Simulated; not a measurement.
# GaSe: one candidate structure, part 2 of 3

Where does GaSe go from the start given, wurtzite type (P6_3mc, No. 186)?

DFT r2SCAN, scalar-relativistic, plane waves, PAW. Earlier steps stand in the parts before.

**3. Full relaxation**

The input, input.yaml:

```yaml
crystal:
  lattice:
    - [4.3317654253, 0.0, 0.0]
    - [-2.1658827126, 3.7514189015, 0.0]
    - [0.0, 0.0, 6.9371729466]
  atoms:
    - { symbol: Ga, position: [0.3333333333, 0.6666666667, 0.0] }
    - { symbol: Ga, position: [0.6666666667, 0.3333333333, 0.5] }
    - { symbol: Se, position: [0.3333333333, 0.6666666667, 0.3821] }
    - { symbol: Se, position: [0.6666666667, 0.3333333333, 0.8821] }
basis:
  ecutwfc: 500
kpoints:
  mp_grid: { grid: [12, 12, 6] }
hamiltonian:
  xc: r2scan
scf:
  occupations: { method: gaussian, width: 0.1 }
output:
  forces: true
  stress: true
  eigenvalues: true
relax:
  adjacent_minimum: "off"
  f_tol: 0.01
  max_steps: 80
  cell: { stress_tol: 0.05 }
```

The log of the run:

```text
Warning: RAYON_NUM_THREADS=1 ignored (pool sized by the plan → 1); use --threads N
Engine: dft, x86_64-unknown-linux-gnu
Pseudopotentials: kind: paw
Pseudopotential: Ga, paw, valence charge 13, recommended cutoff 500 eV (meta_gga), Ga.paw
Pseudopotential: Se, paw, valence charge 16, recommended cutoff 500 eV (meta_gga), Se.paw
Functional definition: r2SCAN
  parameter k0 = 0.174
  parameter k1 = 0.065
  parameter a1 = 4.9479
  exchange = r2scan_x(k0 = k0, k1 = k1, a1 = a1)
  correlation = r2scan_c
Crystal: 4 atoms, lattice volume = 112.731 Å³
Basis set: ecut = 500 eV, 2863 PW (Γ), exchange–correlation on 128×128×216 points (64 copies of the dense FFT grid, shifted against one another)
Bands: 35, of which v1, the nominal top of the filled ones, is band 29 counted from 1 (28 counted from 0)
Symmetry: 12 space group operations
Space group: P63mc (ITA 186), of the structure as read, at distance tolerance 4.8e-5 Å
k-points: 76 of 864 (time reversal used)
Non-local potential: Ga, projectors of the file, l = 0: 2, l = 1: 2, l = 2: 3, l = 3: 1
Non-local potential: Se, projectors of the file, l = 0: 2, l = 1: 2, l = 2: 3, l = 3: 1
PAW form: soft (Blöchl's): semilocal exchange-correlation on the pseudo side does not see the compensation charge
PAW frozen core: Ga, regenerated for the run's functional (the file was generated under x = pbe(κ = 0.804, μ = 0.2195149727645171), c = pbe(β = 0.06672455060314922))
PAW frozen core: Se, regenerated for the run's functional (the file was generated under x = pbe(κ = 0.804, μ = 0.2195149727645171), c = pbe(β = 0.06672455060314922))
PAW one-centre angular grid: Ga, 590 points (default); XC on 160 Gauss nodes
PAW one-centre angular grid: Se, 590 points (default); XC on 160 Gauss nodes
Initial density: superposition of atomic densities (neutral atoms: chi_scale 0, normalization atom), corrected by the library's trained network
Initial wavefunctions: pseudopotential atomic-orbital guess
Functional: x = r2scan, c = r2scan; τ floored in thin density (d = 2e-4 eV/Å³)
SCF iter   1: F=—  HF=-18537.622549 eV  |F-HF|=—  |Δ(HF+E_count)|=         —  Δρ=7.91e-3  dr2=2.48e-2  dr2_τ=2.38e-3  ethr=1.77e-3  ⟨swp⟩=5.5  Hψ=10053  notcnv=0  defer=6
preconditioner: auto → LDOS  [metal: Δε(μ)=0.011 eV  Ē_g=14.617 eV  σ=0.100 eV  W_gap=0.06  n_scr=22 (ndim 8)  ℏωp=21.6 eV  f_vac=0.153  D(μ)=4.04/eV (n_scr^D=34)  β→1.0]
SCF iter   2: F=—  HF=-18537.657030 eV  |F-HF|=—  |Δ(HF+E_count)|=   3.45e-2  Δρ=4.98e-3  dr2=2.60e-2  dr2_τ=1.39e-4  ethr=4.28e-5  ⟨swp⟩=2.0  Hψ=5843  notcnv=0  defer=85
SCF iter   3: F=—  HF=-18537.631911 eV  |F-HF|=—  |Δ(HF+E_count)|=   2.51e-2  Δρ=1.83e-3  dr2=3.06e-3  dr2_τ=9.61e-6  ethr=4.28e-5  ⟨swp⟩=2.0  Hψ=4388  notcnv=0  defer=85
SCF iter   4: F=—  HF=-18537.631485 eV  |F-HF|=—  |Δ(HF+E_count)|=   4.26e-4  Δρ=6.41e-4  dr2=1.02e-3  dr2_τ=1.50e-6  ethr=5.28e-6  ⟨swp⟩=2.6  Hψ=4723  notcnv=0  defer=85
SCF iter   5: F=—  HF=-18537.631071 eV  |F-HF|=—  |Δ(HF+E_count)|=   4.14e-4  Δρ=1.49e-4  dr2=3.32e-5  dr2_τ=4.38e-6  ethr=1.76e-6  ⟨swp⟩=2.0  Hψ=4800  notcnv=0  defer=85
SCF iter   6: F=—  HF=-18537.631025 eV  |F-HF|=—  |Δ(HF+E_count)|=   4.59e-5  Δρ=3.53e-5  dr2=1.66e-6  dr2_τ=3.85e-8  ethr=5.72e-8  ⟨swp⟩=2.0  Hψ=4800  notcnv=0  defer=85
SCF iter   7: F=—  HF=-18537.631027 eV  |F-HF|=—  |Δ(HF+E_count)|=   1.99e-6  Δρ=9.74e-6  dr2=1.98e-7  dr2_τ=1.96e-9  ethr=2.86e-9  ⟨swp⟩=2.0  Hψ=3282  notcnv=0  defer=85
SCF iter   8: F=-18537.631027 eV  HF=-18537.631027 eV  |F-HF|=8.37e-10  |Δ(HF+E_count)|=   3.68e-8  Δρ=3.43e-6  dr2=1.90e-8  dr2_τ=2.89e-10  ethr=1.72e-10  ⟨swp⟩=8.3  Hψ=10382  notcnv=0
SCF 1 converged in 8 iterations: F = -18537.631027 eV  dr2 = 1.90e-8
relax step   1: F+E_penalty+E_count = -18537.63102707 eV  Δ(F+E_penalty+E_count) = +0.000e0 eV  max|allowed force component| = 4.266e-2 eV/Å  Δτ_max = 0.0000 Å  P = -0.510 GPa  Ω = 112.731 Å³  (8 SCF iters, dr2 threshold 1.00e-7 eV, accepted)
Crystal: 4 atoms, lattice volume = 111.178 Å³
Basis set: ecut = 500 eV, 2815 PW (Γ), exchange–correlation on 128×128×216 points (64 copies of the dense FFT grid, shifted against one another)
Initial density: handed on by an earlier stage of this run
Initial wavefunctions: those handed on with the density
iter 1 solved again at ethr=2.02e-6 eV; its pass at ethr=3.10e-3 eV (dr2=1.17e-3 eV) is discarded
SCF iter   1: F=—  HF=-18537.631737 eV  |F-HF|=—  |Δ(HF+E_count)|=         —  Δρ=7.77e-4  dr2=1.17e-3  dr2_τ=7.12e-4  ethr=2.02e-6  ⟨swp⟩=2.0  Hψ=13291  notcnv=0
preconditioner: auto → LDOS  [metal: Δε(μ)=0.018 eV  Ē_g=14.592 eV  σ=0.100 eV  W_gap=0.10  n_scr=22 (ndim 8)  ℏωp=21.7 eV  f_vac=0.146  D(μ)=3.97/eV (n_scr^D=34)  β→1.0]
SCF iter   2: F=—  HF=-18537.635755 eV  |F-HF|=—  |Δ(HF+E_count)|=   4.02e-3  Δρ=3.47e-4  dr2=7.67e-5  dr2_τ=5.89e-6  ethr=2.01e-6  ⟨swp⟩=2.0  Hψ=4136  notcnv=0
SCF iter   3: F=—  HF=-18537.635788 eV  |F-HF|=—  |Δ(HF+E_count)|=   3.28e-5  Δρ=1.56e-4  dr2=4.13e-5  dr2_τ=3.01e-7  ethr=1.32e-7  ⟨swp⟩=2.0  Hψ=4160  notcnv=0
SCF iter   4: F=—  HF=-18537.635765 eV  |F-HF|=—  |Δ(HF+E_count)|=   2.33e-5  Δρ=7.34e-5  dr2=6.60e-6  dr2_τ=5.19e-8  ethr=7.12e-8  ⟨swp⟩=2.0  Hψ=4110  notcnv=0
SCF iter   5: F=—  HF=-18537.635765 eV  |F-HF|=—  |Δ(HF+E_count)|=   4.90e-7  Δρ=3.02e-5  dr2=2.03e-6  dr2_τ=2.06e-8  ethr=1.14e-8  ⟨swp⟩=2.0  Hψ=4123  notcnv=0
SCF iter   6: F=-18537.635765 eV  HF=-18537.635765 eV  |F-HF|=1.20e-7  |Δ(HF+E_count)|=   5.26e-7  Δρ=1.41e-5  dr2=3.23e-7  dr2_τ=9.07e-10  ethr=6.90e-10  ⟨swp⟩=3.0  Hψ=9494  notcnv=0
SCF 2 converged in 6 iterations: F = -18537.635765 eV  dr2 = 3.23e-7
relax step   2: F+E_penalty+E_count = -18537.63576468 eV  Δ(F+E_penalty+E_count) = -4.738e-3 eV  max|allowed force component| = 1.265e-2 eV/Å  Δτ_max = 0.0005 Å  P = -0.033 GPa  Ω = 111.178 Å³  energy of the carried Pulay correction = +2.251e-4 eV  (6 SCF iters, dr2 threshold 4.00e-7 eV, accepted)
Crystal: 4 atoms, lattice volume = 109.107 Å³
Basis set: ecut = 500 eV, 2755 PW (Γ), exchange–correlation on 128×128×216 points (64 copies of the dense FFT grid, shifted against one another)
iter 1 solved again at ethr=1.48e-5 eV; its pass at ethr=3.10e-3 eV (dr2=8.59e-3 eV) is discarded
SCF iter   1: F=—  HF=-18537.639170 eV  |F-HF|=—  |Δ(HF+E_count)|=         —  Δρ=2.32e-3  dr2=8.54e-3  dr2_τ=3.57e-3  ethr=1.48e-5  ⟨swp⟩=2.0  Hψ=13941  notcnv=0
preconditioner: auto → LDOS  [metal: Δε(μ)=0.015 eV  Ē_g=14.656 eV  σ=0.100 eV  W_gap=0.08  n_scr=22 (ndim 8)  ℏωp=21.9 eV  f_vac=0.135  D(μ)=3.56/eV (n_scr^D=22)  β→1.0]
SCF iter   2: F=—  HF=-18537.648277 eV  |F-HF|=—  |Δ(HF+E_count)|=   9.11e-3  Δρ=1.44e-3  dr2=2.73e-3  dr2_τ=7.29e-5  ethr=1.47e-5  ⟨swp⟩=2.0  Hψ=4560  notcnv=0
SCF iter   3: F=—  HF=-18537.647706 eV  |F-HF|=—  |Δ(HF+E_count)|=   5.71e-4  Δρ=2.16e-4  dr2=6.14e-5  dr2_τ=1.53e-6  ethr=4.71e-6  ⟨swp⟩=2.0  Hψ=4120  notcnv=0
SCF iter   4: F=—  HF=-18537.647745 eV  |F-HF|=—  |Δ(HF+E_count)|=   3.91e-5  Δρ=1.20e-4  dr2=1.54e-5  dr2_τ=1.47e-7  ethr=1.06e-7  ⟨swp⟩=2.0  Hψ=4124  notcnv=0
SCF iter   5: F=—  HF=-18537.647745 eV  |F-HF|=—  |Δ(HF+E_count)|=   8.00e-7  Δρ=4.30e-5  dr2=4.20e-6  dr2_τ=2.18e-8  ethr=2.66e-8  ⟨swp⟩=2.0  Hψ=4121  notcnv=0
SCF iter   6: F=—  HF=-18537.647744 eV  |F-HF|=—  |Δ(HF+E_count)|=   9.96e-7  Δρ=3.50e-5  dr2=8.34e-7  dr2_τ=6.85e-9  ethr=7.24e-9  ⟨swp⟩=2.0  Hψ=4122  notcnv=0
SCF iter   7: F=-18537.647744 eV  HF=-18537.647744 eV  |F-HF|=1.37e-7  |Δ(HF+E_count)|=   2.03e-7  Δρ=1.00e-5  dr2=2.02e-7  dr2_τ=1.27e-9  ethr=6.90e-10  ⟨swp⟩=6.1  Hψ=12198  notcnv=0
SCF 3 converged in 7 iterations: F = -18537.647744 eV  dr2 = 2.02e-7
relax step   3: F+E_penalty+E_count = -18537.64774414 eV  Δ(F+E_penalty+E_count) = -1.198e-2 eV  max|allowed force component| = 1.346e-1 eV/Å  Δτ_max = 0.0113 Å  P = +0.487 GPa  Ω = 109.107 Å³  energy of the carried Pulay correction = +5.303e-4 eV  (7 SCF iters, dr2 threshold 4.00e-7 eV, accepted)
[... from here on, the SCF cycles and remarks between the steps are left out ...]
relax step   4: F+E_penalty+E_count = -18537.69976979 eV  Δ(F+E_penalty+E_count) = -5.203e-2 eV  max|allowed force component| = 2.827e-1 eV/Å  Δτ_max = 0.0288 Å  P = +0.916 GPa  Ω = 106.134 Å³  energy of the carried Pulay correction = +9.785e-4 eV  (7 SCF iters, dr2 threshold 4.00e-7 eV, accepted)
relax step   5: F+E_penalty+E_count = -18537.78988217 eV  Δ(F+E_penalty+E_count) = -9.011e-2 eV  max|allowed force component| = 4.108e-1 eV/Å  Δτ_max = 0.0489 Å  P = +1.769 GPa  Ω = 102.175 Å³  energy of the carried Pulay correction = +1.595e-3 eV  (7 SCF iters, dr2 threshold 4.00e-7 eV, accepted)
relax step   6: F+E_penalty+E_count = -18537.95832299 eV  Δ(F+E_penalty+E_count) = -1.684e-1 eV  max|allowed force component| = 2.565e-1 eV/Å  Δτ_max = 0.1029 Å  P = +0.556 GPa  Ω = 100.992 Å³  energy of the carried Pulay correction = +1.783e-3 eV  (8 SCF iters, dr2 threshold 4.00e-7 eV, accepted)
relax step   7: F+E_penalty+E_count = -18538.06122911 eV  Δ(F+E_penalty+E_count) = -1.029e-1 eV  max|allowed force component| = 3.187e-1 eV/Å  Δτ_max = 0.1015 Å  P = +0.567 GPa  Ω = 98.387 Å³  energy of the carried Pulay correction = +2.206e-3 eV  (7 SCF iters, dr2 threshold 4.00e-7 eV, accepted)
relax step   8: F+E_penalty+E_count = -18537.97217833 eV  Δ(F+E_penalty+E_count) = +8.905e-2 eV  max|allowed force component| = 5.715e-1 eV/Å  Δτ_max = 0.1876 Å  P = +4.231 GPa  Ω = 93.876 Å³  energy of the carried Pulay correction = +2.963e-3 eV  (7 SCF iters, dr2 threshold 4.00e-7 eV, rejected (line search))
relax step   9: F+E_penalty+E_count = -18538.12801251 eV  Δ(F+E_penalty+E_count) = -6.678e-2 eV  max|allowed force component| = 6.118e-2 eV/Å  Δτ_max = 0.0986 Å  P = +0.167 GPa  Ω = 98.581 Å³  energy of the carried Pulay correction = +2.174e-3 eV  (10 SCF iters, accepted)
relax step  10: F+E_penalty+E_count = -18538.08886911 eV  Δ(F+E_penalty+E_count) = +3.914e-2 eV  max|allowed force component| = 2.322e-2 eV/Å  Δτ_max = 0.0371 Å  P = +0.074 GPa  Ω = 98.239 Å³  energy of the carried Pulay correction = +2.230e-3 eV  (6 SCF iters, dr2 threshold 2.83e-7 eV, rejected (line search))
relax step  11: F+E_penalty+E_count = -18538.12977028 eV  Δ(F+E_penalty+E_count) = -1.758e-3 eV  max|allowed force component| = 4.691e-3 eV/Å  Δτ_max = 0.0160 Å  P = -0.018 GPa  Ω = 98.873 Å³  energy of the carried Pulay correction = +2.126e-3 eV  (9 SCF iters, accepted)
Basis set: ecut = 500 eV, 2545 PW (Γ), exchange–correlation on 144×144×160 points (64 copies of the dense FFT grid, shifted against one another)
Initial wavefunctions: pseudopotential atomic-orbital guess (no wavefunctions were taken with the density)
iter 1 solved again at ethr=1.24e-7 eV; its pass at ethr=3.10e-3 eV (dr2=7.21e-5 eV) is discarded
SCF iter   1: F=—  HF=-18538.126217 eV  |F-HF|=—  |Δ(HF+E_count)|=         —  Δρ=4.80e-4  dr2=6.30e-6  dr2_τ=8.86e-6  ethr=1.24e-7  ⟨swp⟩=2.9  Hψ=15781  notcnv=0
preconditioner: auto → LDOS  [metal: Δε(μ)=0.091 eV  Ē_g=14.951 eV  σ=0.100 eV  W_gap=0.42  n_scr=22 (ndim 8)  ℏωp=23.0 eV  f_vac=0.149  D(μ)=1.02/eV (n_scr^D=2)  β→1.0]
SCF iter   2: F=—  HF=-18538.130163 eV  |F-HF|=—  |Δ(HF+E_count)|=   3.95e-3  Δρ=2.57e-5  dr2=7.45e-7  dr2_τ=1.66e-8  ethr=1.09e-8  ⟨swp⟩=2.9  Hψ=4274  notcnv=0
SCF iter   3: F=—  HF=-18538.130162 eV  |F-HF|=—  |Δ(HF+E_count)|=   6.78e-7  Δρ=9.51e-6  dr2=7.36e-8  dr2_τ=5.76e-9  ethr=1.28e-9  ⟨swp⟩=2.0  Hψ=4107  notcnv=0
SCF iter   4: F=—  HF=-18538.130162 eV  |F-HF|=—  |Δ(HF+E_count)|=   8.03e-8  Δρ=7.38e-6  dr2=2.56e-8  dr2_τ=7.92e-10  ethr=1.27e-10  ⟨swp⟩=2.0  Hψ=4107  notcnv=0
SCF iter   5: F=—  HF=-18538.130162 eV  |F-HF|=—  |Δ(HF+E_count)|=   6.99e-9  Δρ=2.81e-6  dr2=4.15e-9  dr2_τ=6.82e-11  ethr=4.41e-11  ⟨swp⟩=2.0  Hψ=3903  notcnv=0
SCF iter   6: F=—  HF=-18538.130162 eV  |F-HF|=—  |Δ(HF+E_count)|=   1.99e-9  Δρ=7.36e-7  dr2=2.47e-10  dr2_τ=4.05e-12  ethr=7.15e-12  ⟨swp⟩=2.0  Hψ=4075  notcnv=0
SCF iter   7: F=-18538.130162 eV  HF=-18538.130162 eV  |F-HF|=1.46e-11  |Δ(HF+E_count)|=  1.13e-10  Δρ=1.08e-7  dr2=4.79e-12  dr2_τ=8.69e-14  ethr=1.00e-12  ⟨swp⟩=4.4  Hψ=9247  notcnv=0
SCF 12 converged in 7 iterations: F = -18538.130162 eV  dr2 = 4.79e-12
relax step  12: F+E_penalty+E_count = -18538.13016210 eV  Δ(F+E_penalty+E_count) = -3.918e-4 eV  max|allowed force component| = 4.695e-3 eV/Å  Δτ_max = 0.0000 Å  P = -0.020 GPa  Ω = 98.873 Å³  stress off target by 4.05e-2 GPa  SCF on the basis re-selected at this cell (its energy is not comparable with the rows above)  (7 SCF iters)
basis re-selected at this cell: Δ(F+E_penalty+E_count) = -3.918e-4 eV, ΔP = -0.002 GPa vs the last step (what re-selecting the basis moved, of the pressure what is left beyond the Pulay correction that the steps carried, after the strain that the cell walked since its last selection, with what the two solves' SCF thresholds leave and, on support functions, any second-order correction that the steps lacked; it is no measure of the basis error at this ecutwfc). The dense FFT grid was sized anew with the basis: this SCF ran on 36×36×40 points, the steps before it on 32×32×54, so part of this shift can come from that change (see relax.cell in the input reference). This SCF's stress stands 4.05e-2 GPa from its target on what of the cell is left free (relax.cell.stress_tol is 5.00e-2 GPa) and its largest allowed force component is 4.70e-3 eV/Å (relax.f_tol is 1.00e-2 eV/Å): within both
SCF converged after 7 iterations
Free energy (F): -18538.130162 eV
Harris-Foulkes:  -18538.130162 eV  (|F-HF|=1.46e-11)
Internal energy: -18538.125070 eV  (E = F + TS)
E sigma→0 (E₀):  -18538.127616 eV
Entropy (-TS):   -0.005092 eV (-1.273 meV/atom)
Fermi energy:    7.980112 eV
--- Per-component energies (eV) ---
  E_band       = -970.445788
  E_kinetic    = 465.120192
  E_local      = -9377.578065  (includes V_loc(G=0)·N_el)
  E_nonlocal   = -338.962988
  E_hartree    = 4511.589138
  E_xc         = -320.561535
  E_vxc        = -329.591116  (∫ρ·V_xc dr)
  E_paw        = -7853.806310  (= ΣΔE_a)
  E_vpaw       = -429.423645  (= ΣTr[D̂ρ^β])
  E_aug_tail   = -0.000468  (compensation charges beyond the density's cutoff)
  E_vtau       = 16.812110  (kinetic-family band-sum trace: ∫τ·v_τ [+ j·A + Jᵃ·Aᵃ] dr)
  E_ewald      = -5619.089353
  E_core_change = -4.835680  (= ΣΔE_core)
  E_smearing   = -0.005092  (= −TS)
  E_closure    = -0.000000  (closes the sum)
  Σ components = -18538.130162   (vs F -18538.130162, Δ=0.00e0)
--- Forces (eV/Å), atoms counted from 1 ---
  atom   1  Ga    -0.00000000     0.00000000    -0.00469499
  atom   2  Ga     0.00000000    -0.00000000    -0.00469499
  atom   3  Se    -0.00000000     0.00000000     0.00469533
  atom   4  Se     0.00000000     0.00000000     0.00469533
  max |Σ_I F_I| component: 6.94e-7 eV/Å
--- Stress (GPa, compression-positive) ---
       -0.009813      -0.000000       0.000000
        0.000000      -0.009813       0.000000
        0.000000       0.000000      -0.040459
  P = ⅓ Tr σ = -0.0200 GPa (-0.200 kbar)
--- Band table (eV; the first three rows and the last of 76) ---
  k-point 0: bands = ["-41.5568", "-41.5568", "-41.5567", "-41.5567", "-41.5566", "-41.5563", "-41.5530", "-41.5530", "-41.5523", "-41.5523", "-8.3573", "-8.0760", "-8.0760", "-8.0755", "-8.0747", "-8.0747", "-8.0362", "-8.0362", "-8.0004", "-8.0004", "-7.6614", "-5.5146", "1.3892", "3.1853", "3.3744", "3.3744", "5.1743", "5.1743", "5.1773", "5.1864", "9.8149", "9.8149", "12.0839", "12.0839", "13.0349"]
  k-point 1: bands = ["-41.5568", "-41.5568", "-41.5567", "-41.5567", "-41.5565", "-41.5563", "-41.5530", "-41.5530", "-41.5523", "-41.5523", "-8.3290", "-8.0774", "-8.0774", "-8.0774", "-8.0774", "-8.0580", "-8.0316", "-8.0316", "-8.0016", "-8.0016", "-7.5899", "-5.7239", "1.2808", "3.4822", "3.4822", "3.7233", "3.9004", "5.0488", "5.0488", "6.8792", "9.7640", "9.7640", "11.6847", "11.6847", "13.1757"]
  k-point 2: bands = ["-41.5568", "-41.5568", "-41.5568", "-41.5568", "-41.5565", "-41.5563", "-41.5528", "-41.5528", "-41.5524", "-41.5524", "-8.2534", "-8.0814", "-8.0814", "-8.0806", "-8.0806", "-8.0763", "-8.0221", "-8.0221", "-8.0056", "-8.0056", "-7.3108", "-6.2346", "1.3468", "2.5810", "3.7874", "3.7874", "4.6990", "4.6990", "5.5240", "8.3828", "9.8291", "9.8291", "10.9066", "10.9066", "11.4618"]
  k-point 75: bands = ["-41.5568", "-41.5568", "-41.5568", "-41.5568", "-41.5564", "-41.5564", "-41.5526", "-41.5526", "-41.5526", "-41.5526", "-8.1773", "-8.1773", "-8.0804", "-8.0804", "-8.0615", "-8.0615", "-8.0224", "-8.0224", "-8.0203", "-8.0203", "-6.3387", "-6.3387", "-0.3939", "-0.3939", "2.8173", "2.8173", "5.8399", "5.8399", "9.9740", "9.9740", "10.2842", "10.2842", "11.1035", "11.1035", "12.6534"]
--- Relaxed structure (11 steps of the walk, 9 accepted, 1 SCFs on fresh bases) ---
  F+E_penalty+E_count = -18538.13016210 eV   max|allowed force component| = 4.695e-3 eV/Å   (the final SCF, on the basis selected at the relaxed cell)
  cell:  # Å, volume = 98.8726 Å³
    - [4.613641195357415, -3.074585214588815e-11, -3.777976929501922e-17]
    - [-2.306820597652081, 3.9955304791412987, 2.0845790709981997e-17]
    - [-6.050299768148454e-17, 3.616887098020542e-18, 5.363617331403309]
  atoms:
    - { symbol: Ga, position: [0.3333333333333333, 0.6666666666666666, -0.05874749070175789] }
    - { symbol: Ga, position: [0.6666666666666665, 0.3333333333333333, 0.441252509298242] }
    - { symbol: Se, position: [0.3333333333333333, 0.6666666666666666, 0.4408474907017578] }
    - { symbol: Se, position: [0.6666666666666665, 0.3333333333333333, 0.9408474907017577] }
```

It took 6.7 min on 1 thread of an x86-64 CPU, shared host; peak memory 0.87 GiB.

Step by step:

```csv
step,energy from step 1 (eV/cell),largest force component (eV/Å),pressure (GPa),volume (Å³)
1,0.0000,0.0427,-0.51,112.73
2,-0.0047,0.0127,-0.03,111.18
3,-0.0167,0.1346,0.49,109.11
4,-0.0687,0.2827,0.92,106.13
5,-0.1589,0.4108,1.77,102.17
6,-0.3273,0.2565,0.56,100.99
7,-0.4302,0.3187,0.57,98.39
8,-0.3412,0.5715,4.23,93.88
9,-0.4970,0.0612,0.17,98.58
10,-0.4578,0.0232,0.07,98.24
11,-0.4987,0.0047,-0.02,98.87
12,-0.4991,0.0047,-0.02,98.87
```

Step 1 is the start. Step 12 repeats the geometry before it on a plane-wave basis chosen anew for that cell, so its energy need not be comparable with the rows above. The walk judges its steps with a correction for the finite basis (Pulay term) that this column leaves out, so accepted steps can climb here and lower ones be refused.

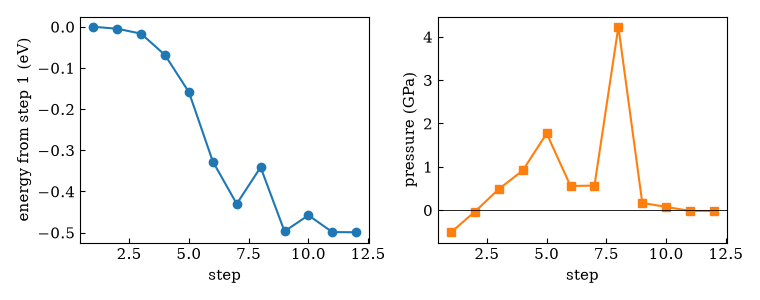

Energy and pressure along the relaxation.

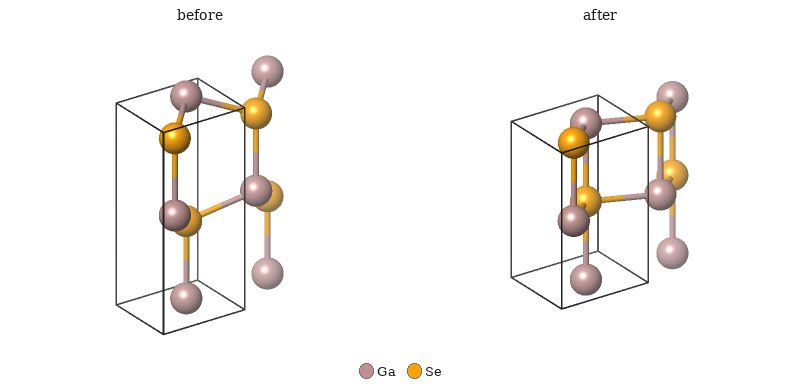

The structure before (left) and after (right) the relaxation, drawn at the same scale.

|  | before | after | change |
| --- | --- | --- | --- |
| a (Å) | 4.332 | 4.614 | +6.5 % |
| b (Å) | 4.332 | 4.614 | +6.5 % |
| c (Å) | 6.937 | 5.364 | -22.7 % |
| volume (Å³/atom) | 28.18 | 24.72 | -12.3 % |
| shortest distance (Å) | 2.631 | 2.664 | +1.2 % |
| space group (0.01 Å) | P6_3mc | P6_3/mmc | changed |

Forces and stress were held to the start's 12 operations: a distortion of lower symmetry was not tested.

[end of part 2 of 3]
